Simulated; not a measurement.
## Geometry relaxation of AlGa3N4 (part 1 of 2)

System: AlGa3N4 (P4/mmm, 8 atoms in the cell).
Method: DFT PBE, scalar-relativistic, plane waves, PAW, no spin polarisation.

The structure was made by a generator, so it may or may not be a known phase. Figures and captions count atoms from 1; the log counts them from 0 in places.

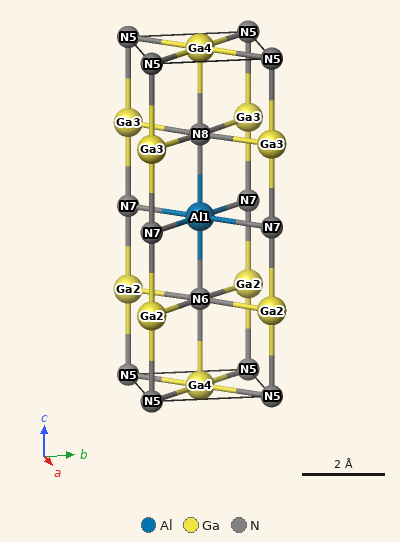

**Figure 1.** The starting structure (ball-and-stick view of the cell of the calculation, seen slightly off an axis; atoms are numbered from 1 in the order of the input). An atom can appear more than once, as a periodic image. Near neighbours in the periodic cell (some may lie outside the picture): Al has 6 N at 2.06 to 2.11 Å; Ga has 6 N at 2.08 to 2.17 Å; N has 6 Ga at 2.11 to 2.14 Å; N has 1 Al at 2.06 Å and 5 Ga at 2.11 to 2.17 Å; N has 4 Al at 2.11 Å and 2 Ga at 2.08 Å.

Input:
```yaml
crystal:
  lattice:
    - [2.9842362777, 0.0, 0.0]
    - [0.0, 2.9842362777, 0.0]
    - [0.0, 0.0, 8.4511511879]
  atoms:
    - { symbol: Al, position: [0.5, 0.5, 0.5] }
    - { symbol: Ga, position: [0.0, 0.0, 0.2533426866] }
    - { symbol: Ga, position: [0.0, 0.0, 0.7466573134] }
    - { symbol: Ga, position: [0.5, 0.5, 0.0] }
    - { symbol: "N", position: [0.0, 0.0, 0.0] }
    - { symbol: "N", position: [0.5, 0.5, 0.2562908106] }
    - { symbol: "N", position: [0.0, 0.0, 0.5] }
    - { symbol: "N", position: [0.5, 0.5, 0.7437091894] }
basis:
  ecutwfc: 420
kpoints:
  mp_grid: { grid: [10, 10, 4] }
hamiltonian:
  xc: pbe
scf:
  occupations: { method: gaussian, width: 0.02 }
output:
  forces: true
  stress: true
  eigenvalues: true
  write_density: true
  write_potential: true
  elf: true
  volumetric_format: npy
relax:
  adjacent_minimum: "off"
  f_tol: 0.01
  max_steps: 80
  cell: { stress_tol: 0.05 }
```

Machine: 1 thread of Arm Neoverse V1, 24 GiB of memory available, shared host.

Launch command:
```bash
dft run input.yaml --threads 1 --pin off --max-ram 2560MiB --backend cpu --events-out ev --progress --plain --runs-dir out
```

Output:
```
Engine: dft, aarch64-unknown-linux-gnu
Pseudopotentials: kind: paw
Pseudopotential: Al, paw, valence charge 3, recommended cutoff 420 eV (normal), Al.paw
Pseudopotential: Ga, paw, valence charge 13, recommended cutoff 420 eV (normal), Ga.paw
Pseudopotential: N, paw, valence charge 5, recommended cutoff 420 eV (normal), N.paw
Functional definition: PBE
  parameter kappa = 0.804
  parameter beta = 0.06672455060314922
  exchange = pbe_x(kappa = kappa, mu = beta*pi^2/3)
  correlation = pbe_c(beta = beta)
Crystal: 8 atoms, lattice volume = 75.263 Å³
Basis set: ecut = 420 eV, 1401 PW (Γ), exchange–correlation on 40×40×120 points (8 copies of the dense FFT grid, shifted against one another)
Bands: 39, of which v1, the nominal top of the filled ones, is band 31 counted from 1 (30 counted from 0)
Symmetry: 16 space group operations
Space group: P4/mmm (ITA 123), of the structure as read, at distance tolerance 4.2e-5 Å
k-points: 63 of 400
Non-local potential: Al, projectors of the file, l = 0: 2, l = 1: 2, l = 2: 1
Non-local potential: Ga, projectors of the file, l = 0: 2, l = 1: 2, l = 2: 3, l = 3: 1
Non-local potential: N, projectors of the file, l = 0: 2, l = 1: 2, l = 2: 1
PAW form: soft (Blöchl's): semilocal exchange-correlation on the pseudo side does not see the compensation charge
PAW one-centre angular grid: Al, 110 points (default); XC on 64 Gauss nodes
PAW one-centre angular grid: Ga, 590 points (default); XC on 64 Gauss nodes
PAW one-centre angular grid: N, 110 points (default); XC on 64 Gauss nodes
Initial density: superposition of atomic densities (neutral atoms: chi_scale 0, normalization atom), corrected by the library's trained network
Initial wavefunctions: pseudopotential atomic-orbital guess
Functional: x = pbe(κ = 0.804, μ = 0.2195149727645171), c = pbe(β = 0.06672455060314922)
SCF iter   1: F=—  HF=-13424.625473 eV  |F-HF|=—  |Δ(HF+E_count)|=         —  Δρ=2.41e-3  dr2=5.35e-3  ethr=1.77e-3  ⟨swp⟩=7.0  Hψ=9483  notcnv=0  defer=2
preconditioner: auto → Resta (q_TF=auto, 2.642 Å⁻¹)  ε∞=5.1  [insulator: Δε(μ)=0.731 eV  Ē_g=16.681 eV  σ=0.020 eV  W_gap=1.00  n_scr=26 (ndim 8)  ℏωp=33.7 eV  f_vac=0.000  D(μ)=0.00/eV (n_scr^D=0)  ε∞_Penn≈5.1]
SCF iter   2: F=—  HF=-13424.624722 eV  |F-HF|=—  |Δ(HF+E_count)|=   7.51e-4  Δρ=1.34e-3  dr2=1.01e-3  ethr=8.63e-6  ⟨swp⟩=2.1  Hψ=4613  notcnv=0  defer=134
SCF iter   3: F=—  HF=-13424.624822 eV  |F-HF|=—  |Δ(HF+E_count)|=   1.01e-4  Δρ=5.14e-4  dr2=1.73e-4  ethr=1.63e-6  ⟨swp⟩=2.0  Hψ=3113  notcnv=0  defer=134
SCF iter   4: F=—  HF=-13424.624797 eV  |F-HF|=—  |Δ(HF+E_count)|=   2.50e-5  Δρ=1.16e-4  dr2=8.30e-6  ethr=2.79e-7  ⟨swp⟩=2.1  Hψ=3810  notcnv=0  defer=134
SCF iter   5: F=—  HF=-13424.624605 eV  |F-HF|=—  |Δ(HF+E_count)|=   1.92e-4  Δρ=4.48e-5  dr2=1.51e-6  ethr=1.34e-8  ⟨swp⟩=2.0  Hψ=4129  notcnv=0  defer=134
SCF iter   6: F=-13424.624605 eV  HF=-13424.624605 eV  |F-HF|=5.18e-9  |Δ(HF+E_count)|=   1.87e-7  Δρ=1.28e-5  dr2=9.15e-8  ethr=1.61e-10  ⟨swp⟩=11.2  Hψ=17847  notcnv=0
SCF 1 converged in 6 iterations: F = -13424.624605 eV  dr2 = 9.15e-8
  greatest PAW one-centre occupation: 0.997 electrons in one spin orbital (limit 2), on the Ga atom at site 2 (counted from 0), in its partial waves of l = 2
relax step   1: F+E_penalty+E_count = -13424.62460504 eV  Δ(F+E_penalty+E_count) = +0.000e0 eV  max|allowed force component| = 1.014e-3 eV/Å  Δτ_max = 0.0000 Å  P = +0.070 GPa  Ω = 75.263 Å³  (6 SCF iters, dr2 threshold 1.00e-7 eV, accepted)
Crystal: 8 atoms, lattice volume = 75.278 Å³
Initial density: handed on by an earlier stage of this run
Initial wavefunctions: those handed on with the density
iter 1 solved again at ethr=3.27e-9 eV; its pass at ethr=3.10e-3 eV (dr2=2.03e-6 eV) is discarded
SCF iter   1: F=—  HF=-13424.624755 eV  |F-HF|=—  |Δ(HF+E_count)|=         —  Δρ=5.41e-5  dr2=2.15e-6  ethr=3.27e-9  ⟨swp⟩=2.1  Hψ=10423  notcnv=0
preconditioner: auto → Resta (q_TF=auto, 2.641 Å⁻¹)  ε∞=5.1  [insulator: Δε(μ)=0.731 eV  Ē_g=16.693 eV  σ=0.020 eV  W_gap=1.00  n_scr=26 (ndim 8)  ℏωp=33.7 eV  f_vac=0.000  D(μ)=0.00/eV (n_scr^D=0)  ε∞_Penn≈5.1]
SCF iter   2: F=—  HF=-13424.624565 eV  |F-HF|=—  |Δ(HF+E_count)|=   1.91e-4  Δρ=1.93e-5  dr2=1.84e-7  ethr=3.27e-9  ⟨swp⟩=2.0  Hψ=4372  notcnv=0
SCF iter   3: F=-13424.624565 eV  HF=-13424.624565 eV  |F-HF|=1.05e-8  |Δ(HF+E_count)|=   1.46e-8  Δρ=9.60e-6  dr2=4.87e-8  ethr=1.55e-10  ⟨swp⟩=7.5  Hψ=13297  notcnv=0
SCF 2 converged in 3 iterations: F = -13424.624565 eV  dr2 = 4.87e-8
relax step   2: F+E_penalty+E_count = -13424.62456455 eV  Δ(F+E_penalty+E_count) = +4.049e-5 eV  max|allowed force component| = 8.064e-4 eV/Å  Δτ_max = 0.0001 Å  P = +0.026 GPa  Ω = 75.278 Å³  energy of the carried Pulay correction = -5.545e-5 eV  (3 SCF iters, dr2 threshold 9.60e-8 eV, accepted)
Crystal: 8 atoms, lattice volume = 75.294 Å³
iter 1 solved again at ethr=8.06e-9 eV; its pass at ethr=3.10e-3 eV (dr2=5.00e-6 eV) is discarded
SCF iter   1: F=—  HF=-13424.624719 eV  |F-HF|=—  |Δ(HF+E_count)|=         —  Δρ=9.45e-5  dr2=5.64e-6  ethr=8.06e-9  ⟨swp⟩=2.1  Hψ=10923  notcnv=0
preconditioner: auto → Resta (q_TF=auto, 2.641 Å⁻¹)  ε∞=5.1  [insulator: Δε(μ)=0.727 eV  Ē_g=16.691 eV  σ=0.020 eV  W_gap=1.00  n_scr=26 (ndim 8)  ℏωp=33.7 eV  f_vac=0.000  D(μ)=0.00/eV (n_scr^D=0)  ε∞_Penn≈5.1]
SCF iter   2: F=—  HF=-13424.624527 eV  |F-HF|=—  |Δ(HF+E_count)|=   1.92e-4  Δρ=4.59e-5  dr2=1.03e-6  ethr=8.06e-9  ⟨swp⟩=2.0  Hψ=3573  notcnv=0
SCF iter   3: F=—  HF=-13424.624527 eV  |F-HF|=—  |Δ(HF+E_count)|=   2.08e-7  Δρ=1.51e-5  dr2=1.59e-7  ethr=1.66e-9  ⟨swp⟩=2.0  Hψ=4360  notcnv=0
SCF iter   4: F=-13424.624527 eV  HF=-13424.624527 eV  |F-HF|=3.41e-9  |Δ(HF+E_count)|=   2.62e-8  Δρ=3.65e-6  dr2=6.82e-9  ethr=6.88e-11  ⟨swp⟩=7.3  Hψ=13388  notcnv=0
SCF 3 converged in 4 iterations: F = -13424.624527 eV  dr2 = 6.82e-9
relax step   3: F+E_penalty+E_count = -13424.62452722 eV  Δ(F+E_penalty+E_count) = +3.733e-5 eV  max|allowed force component| = 8.591e-4 eV/Å  Δτ_max = 0.0002 Å  P = -0.020 GPa  Ω = 75.294 Å³  energy of the carried Pulay correction = -1.140e-4 eV  (4 SCF iters, dr2 threshold 4.27e-8 eV, accepted)
Initial wavefunctions: pseudopotential atomic-orbital guess (no wavefunctions were taken with the density)
iter 1 solved again at ethr=2.10e-8 eV; its pass at ethr=3.10e-3 eV (dr2=1.30e-5 eV) is discarded
SCF iter   1: F=—  HF=-13424.624800 eV  |F-HF|=—  |Δ(HF+E_count)|=         —  Δρ=8.93e-6  dr2=7.32e-8  ethr=2.10e-8  ⟨swp⟩=3.0  Hψ=16619  notcnv=0
preconditioner: auto → Resta (q_TF=auto, 2.641 Å⁻¹)  ε∞=5.1  [insulator: Δε(μ)=0.728 eV  Ē_g=16.691 eV  σ=0.020 eV  W_gap=1.00  n_scr=26 (ndim 8)  ℏωp=33.7 eV  f_vac=0.000  D(μ)=0.00/eV (n_scr^D=0)  ε∞_Penn≈5.1]
SCF iter   2: F=—  HF=-13424.624609 eV  |F-HF|=—  |Δ(HF+E_count)|=   1.91e-4  Δρ=4.55e-6  dr2=1.69e-8  ethr=1.18e-10  ⟨swp⟩=2.9  Hψ=4538  notcnv=0
SCF iter   3: F=—  HF=-13424.624609 eV  |F-HF|=—  |Δ(HF+E_count)|=   1.09e-9  Δρ=2.93e-6  dr2=6.59e-9  ethr=2.72e-11  ⟨swp⟩=1.0  Hψ=2457  notcnv=0
SCF iter   4: F=—  HF=-13424.624609 eV  |F-HF|=—  |Δ(HF+E_count)|=  2.46e-10  Δρ=6.06e-7  dr2=1.83e-10  ethr=1.06e-11  ⟨swp⟩=2.0  Hψ=3104  notcnv=0
SCF iter   5: F=-13424.624609 eV  HF=-13424.624609 eV  |F-HF|=3.82e-11  |Δ(HF+E_count)|=  1.64e-11  Δρ=2.17e-7  dr2=4.52e-11  ethr=1.00e-12  ⟨swp⟩=6.1  Hψ=10901  notcnv=0
SCF 4 converged in 5 iterations: F = -13424.624609 eV  dr2 = 4.52e-11
relax step   4: F+E_penalty+E_count = -13424.62460887 eV  Δ(F+E_penalty+E_count) = -8.165e-5 eV  max|allowed force component| = 8.574e-4 eV/Å  Δτ_max = 0.0000 Å  P = -0.018 GPa  Ω = 75.294 Å³  stress off target by 3.03e-2 GPa  SCF on the basis re-selected at this cell (its energy is not comparable with the rows above)  (5 SCF iters)
```

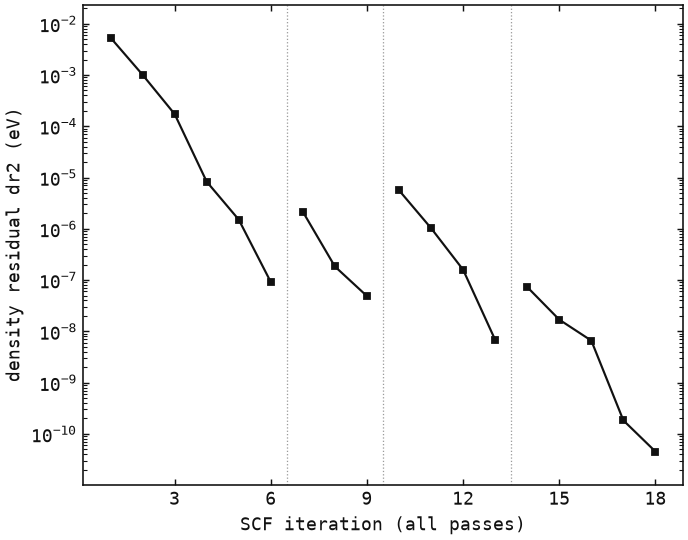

**Figure 2.** Convergence of the self-consistent field: density residual dr2 against the SCF iteration. The dotted lines part the SCF passes of the relaxation: geometry steps, rejected trials and re-solves on a re-selected basis. The passes take 6, 3, 4 and 5 iterations.

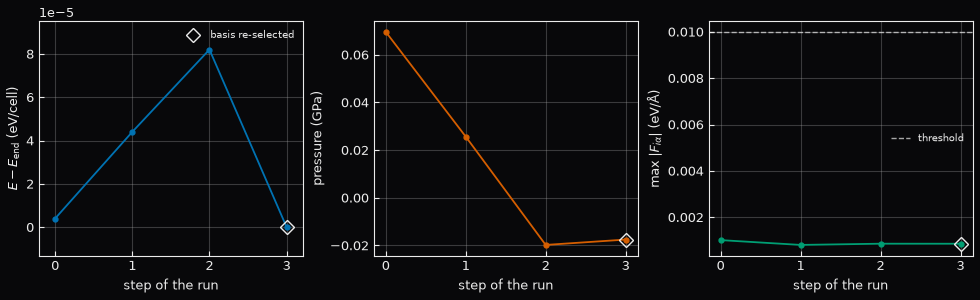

**Figure 3.** Progress of the relaxation, step by step (the first geometry is step 0 here and step 1 in the log). The atoms keep their places relative to the cell (all moves are under 0.005 Å). The space group stays P4/mmm (No. 123). Over 2 geometry steps the energy rises by 0.1 meV per cell of the calculation. Largest force component: 0.001 eV/Å at the start, 0.00086 eV/Å at the end. The pressure goes from 0.07 to −0.02 GPa. A last SCF at the same geometry on a re-selected plane-wave basis shifts the energy by −0.1 meV per cell of the calculation. (Atoms are counted from 1 in the order of the input.)

```
basis re-selected at this cell: Δ(F+E_penalty+E_count) = -8.165e-5 eV, ΔP = +0.002 GPa vs the last step (what re-selecting the basis moved, of the pressure what is left beyond the Pulay correction that the steps carried, after the strain that the cell walked since its last selection, with what the two solves' SCF thresholds leave and, on support functions, any second-order correction that the steps lacked; it is no measure of the basis error at this ecutwfc). This SCF's stress stands 3.03e-2 GPa from its target on what of the cell is left free (relax.cell.stress_tol is 5.00e-2 GPa) and its largest allowed force component is 8.57e-4 eV/Å (relax.f_tol is 1.00e-2 eV/Å): within both
SCF converged after 5 iterations
Free energy (F): -13424.624609 eV
Harris-Foulkes:  -13424.624609 eV  (|F-HF|=3.82e-11)
Internal energy: -13424.624609 eV  (E = F + TS)
E sigma→0 (E₀):  -13424.624609 eV
Fermi energy:    12.603197 eV
--- Per-component energies (eV) ---
  E_band       = 145.908879
  E_kinetic    = 902.142305
  E_local      = -6138.569385  (includes V_loc(G=0)·N_el)
  E_nonlocal   = 1485.414928
  E_hartree    = 2880.565434
  E_xc         = -487.215536
  E_vxc        = -509.985484  (∫ρ·V_xc dr)
  E_paw        = -6966.444157  (= ΣΔE_a)
  E_vpaw       = -1354.224491  (= ΣTr[D̂ρ^β])
  E_aug_tail   = -0.000205  (compensation charges beyond the density's cutoff)
  E_ewald      = -5100.517993
  E_smearing   = -0.000000  (= −TS)
  E_closure    = 0.000000  (closes the sum)
  Σ components = -13424.624609   (vs F -13424.624609, Δ=0.00e0)
```
